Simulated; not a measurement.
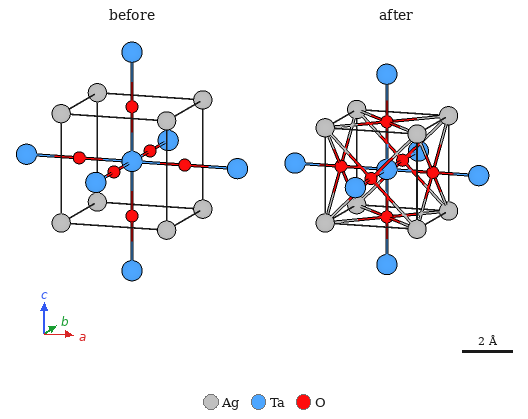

The structure of a crystal of TaAgO3 (built on the cubic perovskite type) before (left) and after (right) a relaxation, at one scale.

Style: ball-and-stick. Shown: the cell of the calculation, slightly off an axis.

These are results of DFT, PBEsol, plane waves, PAW, not measurements. Settings: plane-wave cutoff 420 eV; k-point mesh 6 × 6 × 6; occupations fermi dirac; smearing width 0.03 eV; no spin polarisation; cell and atoms relaxed; force threshold 0.01 eV/Å; at most 120 steps.

**Summarise the run.**

After 6 accepted moves (8 points after the start) the energy has fallen by 1033 meV per atom. All forces vanish by symmetry, so only the cell relaxes. The pressure goes from −35.28 to 0.01 GPa. The SCF was repeated twice at an unchanged geometry on a basis and grid sized afresh for the cell, which shifted the energy by 4.0 meV per atom at most. No atom moves by more than 0.005 Å relative to the cell. The volume changes by −33.9 %, with a = b = c 4.536 → 3.951 Å (−12.9 %). Some distances before and after: Ag–O 3.208 → 2.794 Å, O–Ta 2.268 → 1.976 Å. The space group stays Pm-3m (No. 221). The run took 8.8 s on 2 threads of AMD EPYC 7R13 Processor (Zen 3), on a shared host, peak memory 0.55 GiB.
